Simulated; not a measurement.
Input of the run:

```
crystal:
  lattice:
    - [0.0, 2.5069990537, 2.5069990537]
    - [2.5069990537, 0.0, 2.5069990537]
    - [2.5069990537, 2.5069990537, 0.0]
  atoms:
    - { symbol: Eu, position: [0.5, 0.5, 0.5], spin: 6.54 }
    - { symbol: "N", position: [0.0, 0.0, 0.0] }
basis:
  ecutwfc: 420
  ecutrho_ratio: 4
kpoints:
  mp_grid: { grid: [10, 10, 10] }
hamiltonian:
  xc: pbe
  hubbard: { sites: [{ species: Eu, l: f, u_eff: 7.0 }] }
scf:
  occupations: { method: gaussian, width: 0.05 }
  lower_state_search: "off"
output:
  forces: true
  stress: true
  eigenvalues: true
  populations: true
  hubbard: { sites: [{ species: Eu, l: f }] }
  eigenstates:
    nscf_kmesh: { grid: [20, 20, 20] }
    de_dk: true
    e_range: [-2.5, 2.5]
  write_density: true
  write_potential: true
  elf: true
  volumetric_format: npy
magnetization:
  spin_polarized: true
checkpoint:
  read: start.run
  write: ck
  compress: false
  write_wavefunctions: false
  write_every: 100000
```

Launched with:
```bash
dft run input.yaml --threads 4 --pin off --max-ram 9216MiB --backend cpu --events-out ev --progress --plain --runs-dir out
```

How will the Eu f shell be filled?

Counting eigenvalues over 0.6 as filled, Eu has 6 filled f states (f⁶), 6 up and 0 down; the eigenvalues sum to 6.1. The small eigenvalues come from mixing with neighbours' orbitals.

Spin-orbit coupling is left out, which matters for Eu. Open shells can settle in several states, and this one need not be the lowest.

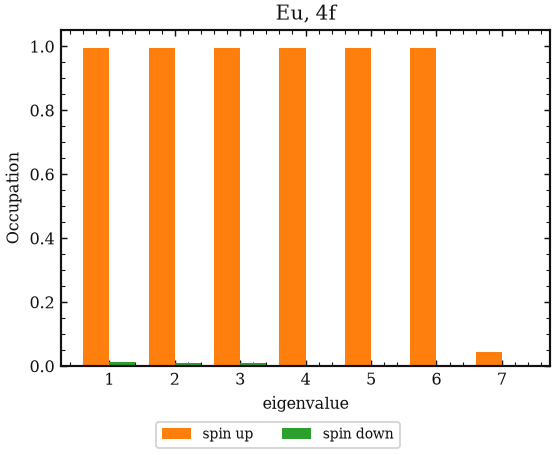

Eigenvalues of the local occupation matrix of the f shell (Löwdin-orthogonalised atomic projectors).

The PBE+U single point behind this (2 atoms in its input) took 12 s of wall time on 4 threads of Arm Neoverse V1, with a peak memory of 0.91 GiB. The host was shared, and the program was a development build.
